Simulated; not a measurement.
# Phonon calculation of BeS (part 2 of 2)

The same run, continued: BeS (Pbam, 16 atoms in the cell); DFT PBE, scalar-relativistic, plane waves, PAW, no spin polarisation; cutoff 420 eV, 4×2×8 k-mesh, fixed occupations. The structure was made by a generator, so it may or may not be a known phase.

Geometry of the input (Å; fractional positions):
```
5.7318  0.0000  0.0000
0.0000  11.9585  0.0000
0.0000  0.0000  3.4542
Be 0.8369  0.6669  0.0000
Be 0.3369  0.8331  0.0000
Be 0.8389  0.9115  0.5000
Be 0.3389  0.5885  0.5000
Be 0.1631  0.3331  0.0000
Be 0.6631  0.1669  0.0000
Be 0.1611  0.0885  0.5000
Be 0.6611  0.4115  0.5000
S  0.7083  0.8334  0.0000
S  0.2083  0.6666  0.0000
S  0.7101  0.5878  0.5000
S  0.2101  0.9122  0.5000
S  0.2917  0.1666  0.0000
S  0.7917  0.3334  0.0000
S  0.2899  0.4122  0.5000
S  0.7899  0.0878  0.5000
```

## Output, continued
```
--- Phonons (Γ-DFPT): 12 representative perturbations + reference, on 36 of 64 k-points (Σ response iterations 82) ---
  k mesh reduced under 1 symmetry operation, with k and −k counted as one. Each operation leaves every solved perturbation unchanged. A smaller set is not considered because the run solves the response to a homogeneous field
  ASR residual: 4.329e-4 → 0.000e0 eV/Å²; symmetrization residual: 3.644e-6 eV/Å²
  ASR residual per site (eV/Å²): 2.33e-4 2.33e-4 4.33e-4 4.33e-4 2.33e-4 2.33e-4 4.33e-4 4.33e-4 5.64e-5 5.64e-5 1.66e-4 1.66e-4 5.64e-5 5.64e-5 1.66e-4 1.66e-4
  Γ frequencies (cm⁻¹): 0.00 0.00 0.00 87.39 113.80 126.55 130.35 156.73 159.45 176.81 177.43 203.43 205.62 216.55 222.12 231.61 254.47 276.09 290.12 302.41 313.52 344.05 367.94 368.02 439.02 440.17 489.16 502.87 512.01 513.13 522.11 524.17 526.65 530.88 539.59 546.00 550.19 550.81 555.18 555.77 575.11 583.91 585.96 586.41 607.47 612.59 625.23 637.11
  ε∞ (high-frequency dielectric tensor):
        5.200397     0.000000    -0.000000
        0.000000     5.185350     0.000000
       -0.000000     0.000000     5.114747
  ε⁰ (static dielectric tensor: ions relaxed, cell fixed):
        7.579061    -0.000000    -0.000000
       -0.000000     7.346022    -0.000000
       -0.000000    -0.000000     6.797384
  ε⁰ − ε∞ (ionic part):
        2.378664    -0.000000    -0.000000
       -0.000000     2.160672    -0.000000
       -0.000000    -0.000000     1.682638
  softest optical mode at Γ: 87.39 cm⁻¹; the repairs (sum rule, projections) moved no ω² at Γ by more than (4.32 cm⁻¹)²
  Born effective charges Z* (e; rows j = field, columns β = displacement):
    site 0:
         1.74055    0.05821   -0.00000
         0.01371    1.53220    0.00000
        -0.00000   -0.00000    1.57201
    site 1:
         1.74055   -0.05821   -0.00000
        -0.01371    1.53220   -0.00000
        -0.00000    0.00000    1.57201
    site 2:
         1.55355    0.24347   -0.00000
         0.13482    1.71130   -0.00000
        -0.00000   -0.00000    1.55163
    site 3:
         1.55355   -0.24347   -0.00000
        -0.13482    1.71130    0.00000
        -0.00000    0.00000    1.55163
    site 4:
         1.74055    0.05821   -0.00000
         0.01371    1.53220    0.00000
        -0.00000   -0.00000    1.57201
    site 5:
         1.74055   -0.05821   -0.00000
        -0.01371    1.53220   -0.00000
        -0.00000    0.00000    1.57201
    site 6:
         1.55355    0.24347   -0.00000
         0.13482    1.71130   -0.00000
        -0.00000   -0.00000    1.55163
    site 7:
         1.55355   -0.24347   -0.00000
        -0.13482    1.71130    0.00000
        -0.00000    0.00000    1.55163
    site 8:
        -1.66333   -0.08976    0.00000
         0.00138   -1.54175    0.00000
         0.00000    0.00000   -1.57085
    site 9:
        -1.66333    0.08976    0.00000
        -0.00138   -1.54175   -0.00000
         0.00000   -0.00000   -1.57085
    site 10:
        -1.63077   -0.30003    0.00000
        -0.38169   -1.70175    0.00000
         0.00000    0.00000   -1.55279
    site 11:
        -1.63077    0.30003    0.00000
         0.38169   -1.70175   -0.00000
         0.00000   -0.00000   -1.55279
    site 12:
        -1.66333   -0.08976    0.00000
         0.00138   -1.54175    0.00000
         0.00000    0.00000   -1.57085
    site 13:
        -1.66333    0.08976    0.00000
        -0.00138   -1.54175   -0.00000
         0.00000   -0.00000   -1.57085
    site 14:
        -1.63077   -0.30003    0.00000
        -0.38169   -1.70175    0.00000
         0.00000    0.00000   -1.55279
    site 15:
        -1.63077    0.30003    0.00000
         0.38169   -1.70175   -0.00000
         0.00000   -0.00000   -1.55279
  Z* charge neutrality: 2.582e-2 e pre-enforcement
  solved inside a basis spanned on kpoints, on 4×2×8 k-points, its susceptibility summed on 8×4×12: ε∞ is read to err by 2.9e-2, Z* by 1.8e-2 e (field_mesh: kpoints solves on kpoints); Z* is corrected for what the basis lacks
  optical modes at Γ without the LO–TO term, one row a degenerate level:
      ω (cm⁻¹)  modes    IR ((D/Å)²/amu)
         87.39      1             0.0000
        113.80      1             0.0000
        126.55      1             0.0000
        130.35      1             0.0136
        156.73      1             0.0000
        159.45      1             0.0000
        176.81      1             0.0000
        177.43      1             0.0000
        203.43      1             0.0000
        205.62      1             0.0000
        216.55      1             0.0000
        222.12      1             0.0365
        231.61      1             0.0238
        254.47      1             0.0547
        276.09      1             0.0000
        290.12      1             0.0000
        302.41      1             0.3264
        313.52      1             0.0031
        344.05      1             0.1188
        367.94      1             0.0000
        368.02      1             0.0000
        439.02      1             0.0000
        440.17      1             0.0000
        489.16      1             0.3045
        502.87      1             0.0000
        512.01      1             0.0106
        513.13      1             6.2985
        522.11      1             0.0000
        524.17      1            64.6544
        526.65      1             0.0000
        530.88      1             0.0000
        539.59      1            56.4340
        546.00      1             0.0000
        550.19      1             0.0000
        550.81      1             0.0000
        555.18      1             0.0000
        555.77      1             6.8555
        575.11      1             0.0000
        583.91      1             2.9741
        585.96      1            63.9665
        586.41      1             3.9705
        607.47      1             0.0000
        612.59      1             0.0000
        625.23      1             0.0000
        637.11      1             0.0462
  optical modes at Γ + LO–TO along q̂ = [1.0000, 0.0000, 0.0000]:
      ω (cm⁻¹)  modes    IR ((D/Å)²/amu)
         87.39      1             0.0000
        113.80      1             0.0000
        126.55      1             0.0000
        130.35      1             0.0136
        156.73      1             0.0000
        159.45      1             0.0000
        176.81      1             0.0000
        177.43      1             0.0000
        203.43      1             0.0000
        205.62      1             0.0000
        216.55      1             0.0000
        222.21      1             0.0149
        231.61      1             0.0238
        254.58      1             0.0213
        276.09      1             0.0000
        290.12      1             0.0000
        302.97      1             0.1175
        313.52      1             0.0031
        344.05      1             0.1188
        367.94      1             0.0000
        368.02      1             0.0000
        439.02      1             0.0000
        440.17      1             0.0000
        489.29      1             0.0162
        502.87      1             0.0000
        512.01      1             0.0106
        513.13      1             6.2985
        522.11      1             0.0000
        526.65      1             0.0000
        530.88      1             0.0000
        539.59      1            56.4340
        546.00      1             0.0000
        550.19      1             0.0000
        550.81      1             0.0000
        551.89      1             0.7501
        555.18      1             0.0000
        575.11      1             0.0000
        583.91      1             2.9741
        585.96      1            63.9665
        586.41      1             3.9705
        607.47      1             0.0000
        612.59      1             0.0000
        625.23      1             0.0000
        633.59      1            46.5926
        638.88      1            24.7656
  optical modes at Γ + LO–TO along q̂ = [0.0000, 1.0000, 0.0000]:
      ω (cm⁻¹)  modes    IR ((D/Å)²/amu)
         87.39      1             0.0000
        113.80      1             0.0000
        126.55      1             0.0000
        130.41      1             0.0065
        156.73      1             0.0000
        159.45      1             0.0000
        176.81      1             0.0000
        177.43      1             0.0000
        203.43      1             0.0000
        205.62      1             0.0000
        216.55      1             0.0000
        222.12      1             0.0365
        231.61      1             0.0238
        254.47      1             0.0547
        276.09      1             0.0000
        290.12      1             0.0000
        302.41      1             0.3264
        313.53      1             0.0012
        344.22      1             0.0412
        367.94      1             0.0000
        368.02      1             0.0000
        439.02      1             0.0000
        440.17      1             0.0000
        489.16      1             0.3045
        502.87      1             0.0000
        512.01      1             0.0106
        515.27      1             0.2384
        522.11      1             0.0000
        524.17      1            64.6544
        526.65      1             0.0000
        530.88      1             0.0000
        546.00      1             0.0000
        550.19      1             0.0000
        550.81      1             0.0000
        555.18      1             0.0000
        555.77      1             6.8555
        575.11      1             0.0000
        577.94      1             2.4629
        585.14      1             0.1024
        585.96      1            63.9665
        607.47      1             0.0000
        612.59      1             0.0000
        625.23      1             0.0000
        637.11      1             0.0462
        646.93      1            66.9599
  optical modes at Γ + LO–TO along q̂ = [0.0000, 0.0000, 1.0000]:
      ω (cm⁻¹)  modes    IR ((D/Å)²/amu)
         87.39      1             0.0000
        113.80      1             0.0000
        126.55      1             0.0000
        130.35      1             0.0136
        156.73      1             0.0000
        159.45      1             0.0000
        176.81      1             0.0000
        177.43      1             0.0000
        203.43      1             0.0000
        205.62      1             0.0000
        216.55      1             0.0000
        222.12      1             0.0365
        231.67      1             0.0123
        254.47      1             0.0547
        276.09      1             0.0000
        290.12      1             0.0000
        302.41      1             0.3264
        313.52      1             0.0031
        344.05      1             0.1188
        367.94      1             0.0000
        368.02      1             0.0000
        439.02      1             0.0000
        440.17      1             0.0000
        489.16      1             0.3045
        502.87      1             0.0000
        512.02      1             0.0019
        513.13      1             6.2985
        522.11      1             0.0000
        524.17      1            64.6544
        526.65      1             0.0000
        530.88      1             0.0000
        539.59      1            56.4340
        546.00      1             0.0000
        550.19      1             0.0000
        550.81      1             0.0000
        555.18      1             0.0000
        555.77      1             6.8555
        575.11      1             0.0000
        583.91      1             2.9741
        586.41      1             3.9705
        607.47      1             0.0000
        612.59      1             0.0000
        625.23      1             0.0000
        637.11      1             0.0462
        675.30      1            63.9867
--- Phonons (arbitrary-q DFPT): 2 irreducible q on the 1×1×2 mesh ---
  q = [0.0000, 0.0000, 0.0000] (star 1, of the zone-centre solve; hermiticity 6.03e-7, symmetrization 1.65e-9): -0.00 -0.00 -0.00 87.39 113.80 126.55 130.35 156.73 159.45 176.81 177.43 203.43 205.62 216.55 222.12 231.61 254.47 276.09 290.12 302.41 313.52 344.05 367.94 368.02 439.02 440.17 489.16 502.87 512.01 513.13 522.11 524.17 526.65 530.88 539.59 546.00 550.19 550.81 555.18 555.77 575.11 583.91 585.96 586.41 607.47 612.59 625.23 637.11
  q = [0.0000, 0.0000, -0.5000] (star 1, 12 solved perturbations on 30 of 64 k-point pairs; hermiticity 3.44e-7, symmetrization 1.09e-14): 157.21 162.37 200.82 210.59 213.06 213.76 215.27 216.28 222.64 227.77 238.80 265.52 267.78 281.82 289.90 299.81 300.76 308.32 315.67 319.99 324.37 342.11 342.20 343.36 443.75 449.58 482.14 487.77 501.63 502.44 504.28 507.13 515.14 516.27 522.56 522.74 528.93 531.83 534.35 534.37 556.68 562.20 580.77 595.82 601.70 611.66 614.52 626.36
  sum rule: each row above includes the acoustic sum rule's correction from the zone centre's row sums; it moved no ω² by more than (3.61 cm⁻¹)²
  mesh force constants: q→R imaginary residual 0.00e0; ASR residual 4.329e-4 → 0.000e0 eV/Å²; symmetrization residual 9.144e-15 eV/Å²
  interpolated dispersion: 101 rows × 48 modes
  density of states and harmonic sums: on the 11×6×18 q-mesh, interpolated from the force constants of a 1×1×2 supercell (with the dipole–dipole term)
  largest difference from the sums on the solved wave vectors: F 2.29e-1 eV, S 3.59e-4 and C_V 1.28e-4 eV/K
  zero-point energy: 1.157416 eV/cell   skipped modes (ω ≤ 0): 3   left out of the sums: 5.26e-5 of the cell's modes: C_V's classical limit lies that fraction below 3 k_B per atom; for a crystal, a wire or a layer, F and S can be off by more, and a phonons.interpolated_qmesh denser along its periods is the remedy for the sampling
```

## File phthermo.tsv
```
# format = dft-phthermo/1
# interpolated_qmesh = 11 6 18
# force_constants_supercell = 1 1 2
# non_analytic_term = included (the dipole-dipole term of the run's Born effective charges and high-frequency dielectric tensor (where they are solved with the displacements' responses and are means over more operations than the force constants, of those that the k mesh gives, averaged as the force constants are; where they are of points inside a basis, what they differ from the k mesh's own by stays in what lies between the sampled wave vectors) is in the interpolated dynamical matrix, and no dipole-quadrupole or higher term is, so what lies between sampled wave vectors stays as converged as the mesh, the term itself as its tensors are in theirs, and near GAMMA the transverse optical and acoustic branches of a crystal with a site that is no centre of inversion can stay off; a row of a path at GAMMA holds the limit along its piece of the path (the whole path, where it does not jump; a piece that never leaves GAMMA stands at zero macroscopic field), a row of a mesh at GAMMA stands at zero macroscopic field with that point's weight, and on a cell with vacuum the term is the periodic stack's, or with phonons.isolated the sheet's or wire's own, and can move a branch further from a solve)
# zero_point_energy_ev = 1.1574163524e0
# n_skipped_modes = 3
# share_of_modes_left_out = 5.2609427609e-5
# rigid_motions_known_by = declared
# t_k	f_vib_ev	s_ev_per_k	c_v_ev_per_k
0.0000	1.1574163524e0	0.0000000000e0	0.0000000000e0
100.0000	1.1443111460e0	4.5518830692e-4	9.7091244003e-4
200.0000	1.0448014294e0	1.5618289620e-3	2.2920543665e-3
300.0000	8.3296927499e-1	2.6531122300e-3	3.0592557426e-3
400.0000	5.1932336302e-1	3.5938136305e-3	3.4578028039e-3
500.0000	1.1899760475e-1	4.3911930596e-3	3.6768760713e-3
600.0000	-3.5510262665e-1	5.0740158234e-3	3.8069303236e-3
700.0000	-8.9283494371e-1	5.6675056008e-3	3.8894977838e-3
800.0000	-1.4862667803e0	6.1907202960e-3	3.9448579831e-3
900.0000	-2.1291092912e0	6.6577249393e-3	3.9836489256e-3
1000.0000	-2.8162894934e0	7.0789774350e-3	4.0118239233e-3
```

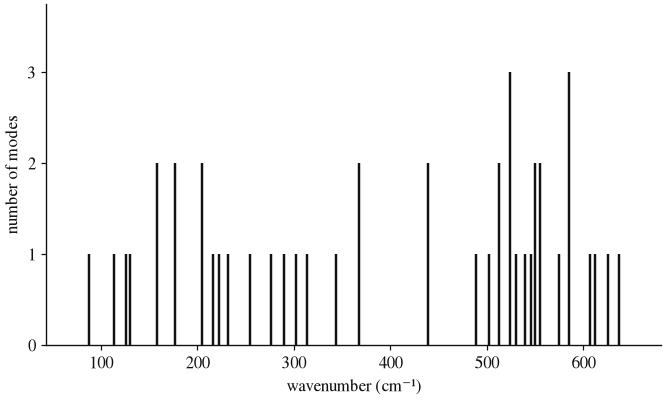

**Figure 1.** Optical phonons at the zone centre (no LO–TO term); neighbouring modes closer than 3 cm⁻¹ are counted in one stick. 45 modes from 87 to 637 cm⁻¹, none imaginary.

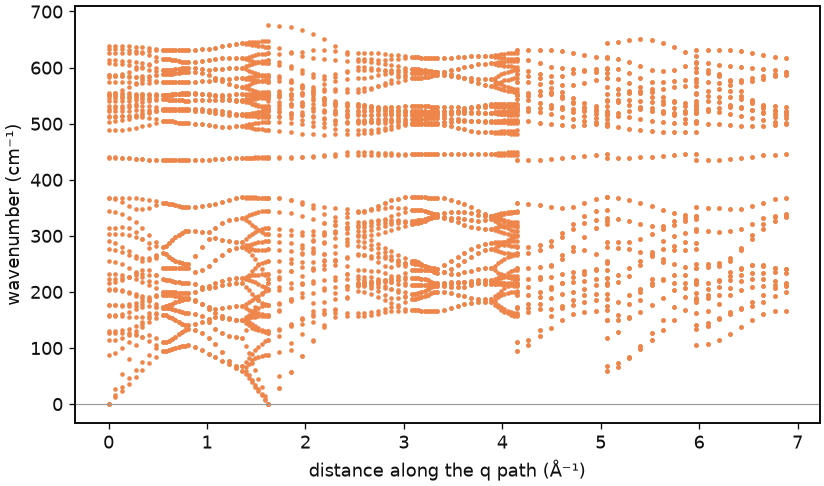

**Figure 2.** Phonon frequencies along the path of the input (imaginary ones negative). The highest is 675 cm⁻¹; no branch is clearly imaginary on this path.

## Key numbers

- outcome: converged
- space group (tolerance 0.01 Å): Pbam (55)
- electrons treated: 64
- free energy: −7975.1800 eV
- Fermi energy: 4.974 eV
- gap on the k-point mesh: 3.72 eV
- ε∞ (xx, yy, zz): 5.20, 5.19, 5.11
- Born charges (mean of the diagonal): S11, S12, S15, S16 (−1.63 e); all 8 Be atoms (1.61 e); S9, S10, S13, S14 (−1.59 e)
- hardware: 1 thread of Intel Xeon (Granite Rapids), 176 GiB of memory available, shared host
- wall time: 13 min
- peak memory: 2.2 GiB

## Remarks

Notes on the run: the k-point mesh is coarse for the field response.
